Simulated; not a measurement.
System: YbPO$_{4}$.

The calculation's input:

```
crystal:
  lattice:
    - [-3.4676150125, 3.4676150125, 3.0237146793]
    - [3.4676150125, -3.4676150125, 3.0237146793]
    - [3.4676150125, 3.4676150125, -3.0237146793]
  atoms:
    - { symbol: Yb, position: [0.25, 0.75, 0.5] }
    - { symbol: Yb, position: [0.5, 0.5, 0.0] }
    - { symbol: P, position: [0.0, 0.0, 0.0] }
    - { symbol: P, position: [0.75, 0.25, 0.5] }
    - { symbol: O, position: [0.0857503109, 0.41079829, 0.674952021] }
    - { symbol: O, position: [0.16079829, 0.985846269, 0.825047979] }
    - { symbol: O, position: [0.16079829, 0.3357503109, 0.174952021] }
    - { symbol: O, position: [0.735846269, 0.41079829, 0.325047979] }
    - { symbol: O, position: [0.58920171, 0.264153731, 0.674952021] }
    - { symbol: O, position: [0.6642496891, 0.83920171, 0.825047979] }
    - { symbol: O, position: [0.014153731, 0.83920171, 0.174952021] }
    - { symbol: O, position: [0.58920171, 0.9142496891, 0.325047979] }
basis:
  ecutwfc: 420
kpoints:
  mp_grid: { grid: [8, 8, 8] }
hamiltonian:
  xc: pbe
scf:
  occupations: { method: gaussian, width: 0.1 }
output:
  forces: true
  stress: true
  eigenvalues: true
  write_density: true
  write_potential: true
  elf: true
  volumetric_format: npy
relax:
  adjacent_minimum: "off"
  f_tol: 0.01
  max_steps: 40
  cell: { stress_tol: 0.05 }
```

Run with:

```sh
dft run input.yaml --threads 1 --pin off --max-ram 2560MiB --backend cpu --events-out ev --progress --plain --runs-dir out
```

Below, planes, directions and counts refer to the conventional cell (a = 6.94 Å, b = 6.94 Å, c = 6.06 Å, α = 90.00°, β = 90.00°, γ = 90.00°).

The fields are those of the relaxed geometry.

Space group I4₁/amd; a cell that goes back to a database of computed crystals (as listed there, or changed since), not necessarily the ambient phase; a generated structure, not necessarily the stable one; computed without spin polarisation; no Hubbard U on the f states and no spin–orbit coupling.

Level of theory: DFT PBE, scalar-relativistic, plane waves, PAW.

> What will maps of the valence pseudo-density and electron localisation function show?

P–O (1.55 Å): ρ at the midpoint is about 1.7 e/Å³; the ELF peaks at about 0.85 between the atoms.
Yb–O (2.32 Å): the density is about 0.37 e/Å³ at the midpoint; the ELF peaks at about 0.85 in the valence shell of O, 0.6 Å from its nucleus, and drops to about 0.10 between the two atoms; no localised pair shows between them.
Yb–O (2.39 Å): ρ at the midpoint is about 0.33 e/Å³; the ELF peaks at about 0.85 in the valence shell of O, 0.6 Å from its nucleus, and drops to about 0.10 between the two atoms; no shared electron pair shows on this line.

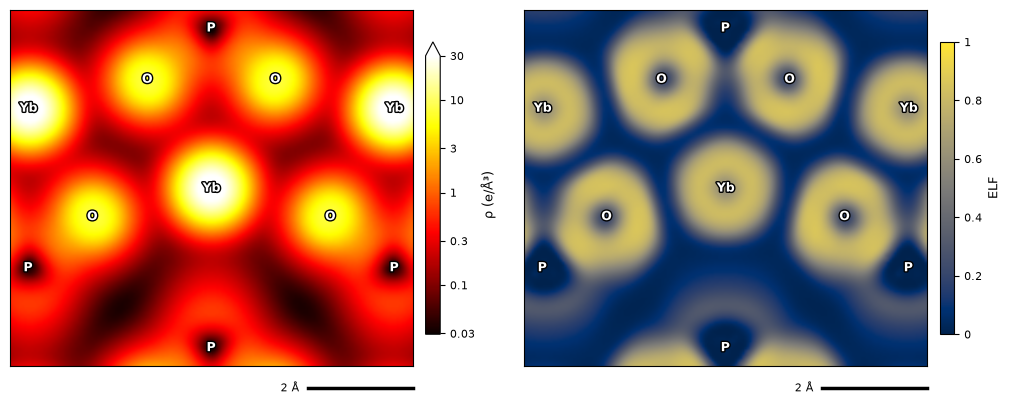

Computed valence pseudo-density and electron localisation function on the (010) plane of the conventional cell, in this order. 

The density is the valence pseudo-density of a PAW calculation; it isn't the true density close to the nuclei.

Time and hardware: the PBE cell relaxation behind this (12 atoms in its input) took 3.5 min (wall time) on one thread of Intel Xeon 6975P-C (Granite Rapids), with a peak memory of 0.76 GiB. The host was shared, and the program was a development build.
